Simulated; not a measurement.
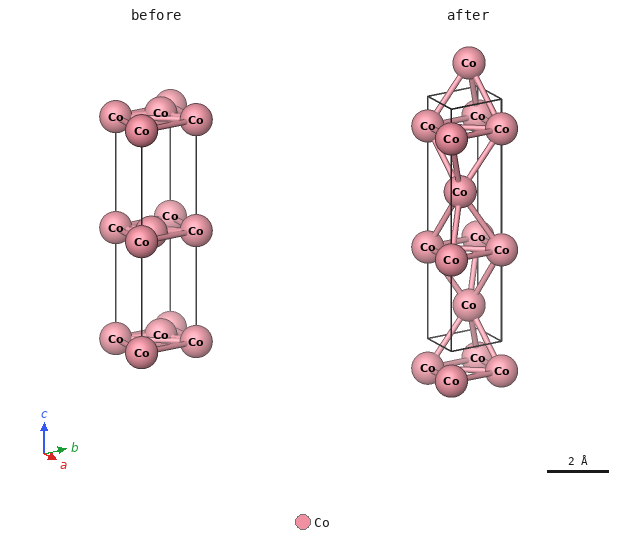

The structure of a crystal of Co (built on the C_186 type) (coarse preliminary run) before (left) and after (right) a relaxation, at one scale.

The picture is a ball-and-stick view of the cell of the calculation, seen slightly off an axis.

Case: C type (P6_3mc, No. 186).

These are results of an electronic-structure code, DFT PBE, scalar-relativistic, plane waves, PAW, not measurements. (plane-wave cutoff 420 eV; k-point mesh 9 × 9 × 4; occupations gaussian; smearing width 0.1 eV; collinear spin; cell and atoms relaxed; force threshold 0.04 eV/Å; at most 70 steps)

**What changed between the two?**

After 21 accepted moves (23 points after the start) the energy has fallen by 9168 meV per atom. The largest force component goes from 0.83 to 0.0027 eV/Å. Pressure: 291.50 GPa at the start and 0.05 GPa at the end. At 2 points the geometry stayed and the basis and grid were re-selected for the new cell (energy shift of 1.6 meV per atom at most each time). The largest moves relative to the cell, 1.00 Å, are those of Co atoms. The volume changes by −8.2 %, with a = b 2.708 → 2.483 Å (−8.3 %), c 7.443 → 8.125 Å (+9.2 %). Some distances before and after: Co–Co 4.002 → 2.486 Å, Co–Co 1.564 → 2.486 Å, Co–Co 2.708 → 2.483 Å. New near contacts form: Co–Co (4.00 → 2.49 Å). The space group (tolerance 0.01 Å) goes from P6_3mc (No. 186) to P6_3/mmc (No. 194).

Time and hardware: the PBE cell relaxation behind this (4 atoms in its input) took 7.5 min of wall time on one thread (processor not recorded). The program was a development build.
